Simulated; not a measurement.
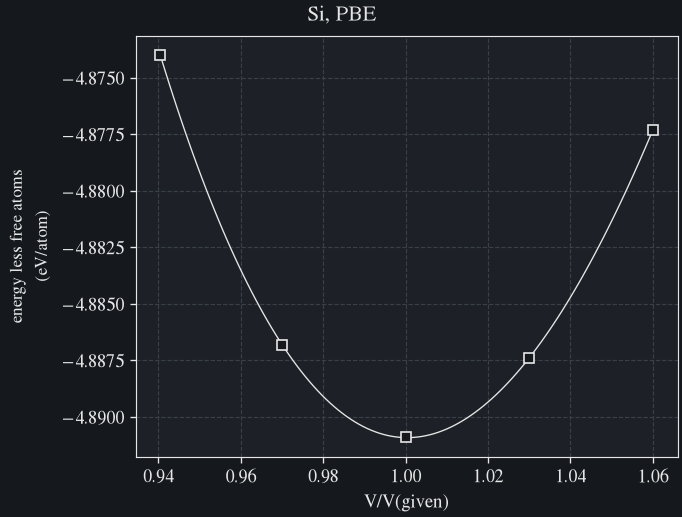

The figure shows the energy less free atoms against V/V(given) for Si, space group Im-3m (No. 229).

Structure:
```
Si
1.0
    -1.54149    1.54149    1.54149
     1.54149   -1.54149    1.54149
     1.54149    1.54149   -1.54149
Si
1
Direct
  0.00000 0.00000 0.00000
```

Computed with an electronic-structure code: periodic Kohn-Sham DFT of a crystal at fixed atoms, scaled to the stated factor times the given cell; pressure positive in compression, energy less spherical unpolarised free atoms. Level: PBE.

- method: all-electron LAPW
- relativity: scalar
- k mesh: 18×18×18
- occupations: Fermi–Dirac
- smearing width: 0.05 eV
- basis error target: 1 (meV/atom)
- nucleus: Gaussian

V(given) is 14.65 Å³/atom.

From this curve and the settings, what does the calculation give for the pressure at the same points?

The pressure falls from 6.5 GPa at V/V(given) 0.941 to −4.8 GPa at 1.060, and changes sign near 1.000.

```tsv
V/V(given)	pressure (GPa)
0.941	6.5
0.970	3.1
1.000	0.0
1.030	-2.6
1.060	-4.8
```

Timing: 5 timed runs behind this took 4.4 to 5.7 s of wall time each (median 4.5 s), on one thread of Arm Neoverse V1. Launch command: `dft run input.yaml --threads 1 --pin off --max-ram 2048MiB --backend cpu --events-out ev --progress --plain --runs-dir out`. The hosts were shared, so the times are rough. The program was a development build.
